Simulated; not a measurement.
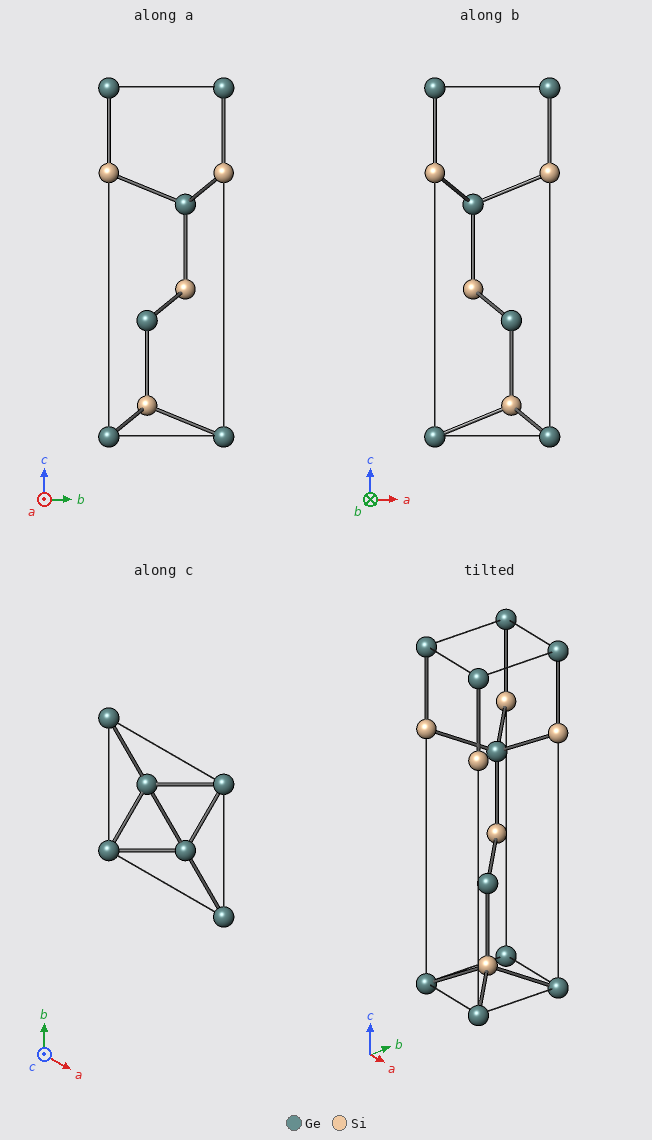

View along the a axis, along the b axis, along the c axis and slightly off an axis, drawn as a ball-and-stick model. The edges of the conventional unit cell are marked.

Lattice parameters: a = 3.725 Å, b = 3.725 Å, c = 9.799 Å, α = 90.00°, β = 90.00°, γ = 120.00°.

> Put the structure into a table of Wyckoff sites, with free fractional coordinates to two decimals.

Space group R3m:H (No. 160).
```csv
atom,site,x,y,z
Ge,3a,0.6667,0.3333,0.33
Si,3a,0.6667,0.3333,0.09
```

Starting structure: a structure type filled with these elements by a generator (whether the compound takes this form wasn't checked). The cell was then strained or its atoms displaced on purpose. An electronic-structure calculation with the program was run on it.

At this level of theory the cell isn't at rest (compressed, at 8 GPa), so its distances can differ from those at equilibrium, the more so the softer the solid.

Time and hardware: the r2SCAN single point behind this (2 atoms in its input) took 12 s (wall time) on 2 threads (processor not recorded). Launch command: `dft run input.yaml --threads 2 --pin off --max-ram 2211MiB --backend cpu --events-out ev --progress --plain --runs-dir out`. The program was a development build.
